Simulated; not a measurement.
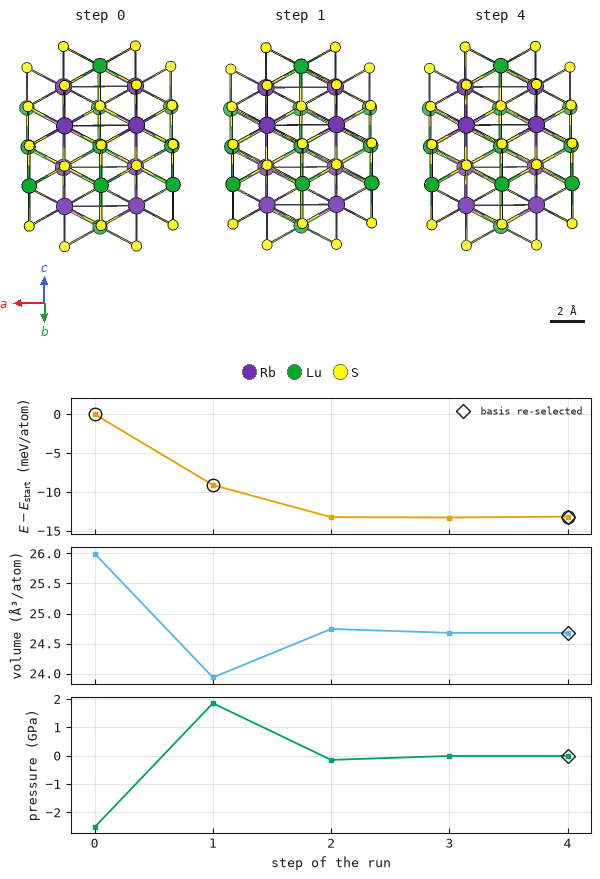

Frames of a relaxation of solid RbLuS2 (built on the CaCeN2-123 type type), marked on the history of the run. A ball-and-stick model of the cell of the calculation, seen from a free direction.

The calculation used an electronic-structure code, DFT, PBEsol, plane waves, PAW. (plane-wave cutoff 420 eV; k-point mesh 6 × 6 × 4; occupations fermi dirac; smearing width 0.03 eV; no spin polarisation; cell and atoms relaxed; force threshold 0.01 eV/Å; at most 120 steps)

What happens along the run?

The atoms keep their places relative to the cell (all moves are under 0.005 Å). Cell: a = b 4.272 → 4.170 Å (−2.4 %), c 5.698 → 5.676 Å (−0.4 %). Volume −5.1 %. Near-neighbour distances that change, for instance: Rb–S 3.021 → 2.949 Å, Lu–S 3.021 → 2.949 Å, Rb–S 2.849 → 2.838 Å, Lu–S 2.849 → 2.838 Å. The space group stays P4/mmm (No. 123). Over 3 accepted moves (4 points after the start) the energy falls by 13.2 meV per atom. All forces vanish by symmetry, so only the cell relaxes. The pressure goes from −2.52 to −0.01 GPa. At 1 point the geometry stayed and the basis and grid were re-selected for the new cell (energy shift of 0.1 meV per atom at most each time). From step 0 to 1: volume −7.9 %, energy −9.1 meV per atom. From step 1 to 4: volume +3.1 %, energy −4.1 meV per atom.

```csv
step,"E − E(0), meV/atom","pressure, GPa","volume, Å³/atom",note
0,0.00,-2.52,25.998,
1,-9.09,1.85,23.934,
2,-13.23,-0.14,24.742,
3,-13.27,-0.01,24.678,
4,-13.16,-0.01,24.678,"same geometry, new basis"
```

Time and hardware: the PBEsol relaxation behind this (4 atoms in its input) needed 4.6 s (wall time) on 2 threads of AMD EPYC 9R45 (Zen 5), with a peak memory of 0.5 GiB. Launch command: `dft run input.yaml --threads 2 --pin off --max-ram 2211MiB --backend cpu --events-out ev --progress --plain --runs-dir out`. The host was shared, and the program was a development build.
